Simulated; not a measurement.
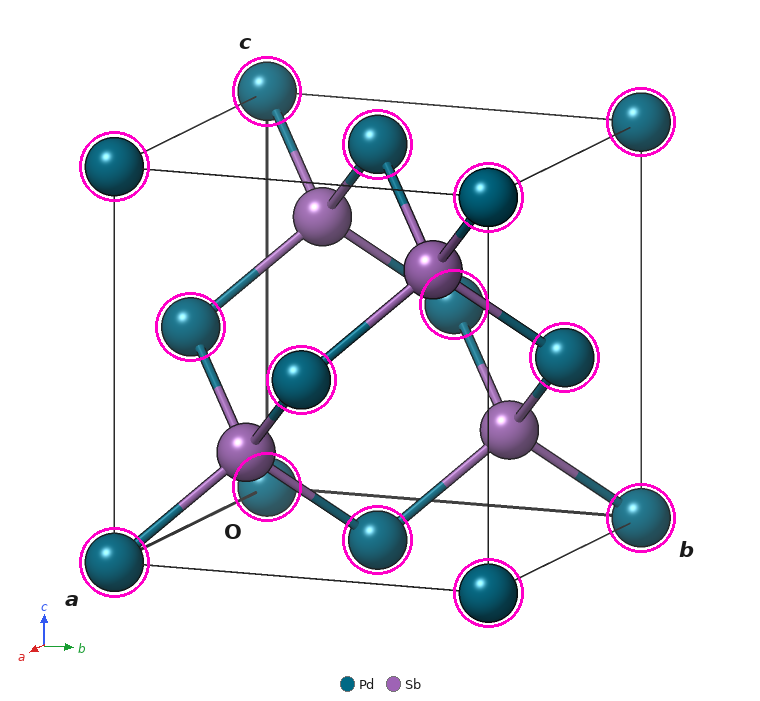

Crystal: SbPd, the end point of a relaxation with the program, DFT PBEsol, scalar-relativistic, plane waves, PAW; the starting structure was generated, so it need not be a known form of this composition. One unit cell; the ringed atoms, with their copies on corners, edges and faces, form one crystallographic orbit. Geometry calculated from the standardised cell; symmetry tolerance 0.002 Å.

a = 5.916 Å, b = 5.916 Å, c = 5.916 Å, α = 90.00°, β = 90.00°, γ = 90.00°; space group F-43m, No. 216.

Q: Which Wyckoff position do the ringed atoms fill?

A: Pd on 4a, site symmetry -43m: 96 operations a cell over 24 that keep the site give 4 atoms, with 0 free parameters.

Q: List their coordinates.

A: (0, 0, 0); (0, 1/2, 1/2); (1/2, 0, 1/2); (1/2, 1/2, 0).

The PBEsol elastic-constant run behind this (2 atoms in its input) took 56 s (wall time) on 4 threads (processor not recorded). The program was a development build.
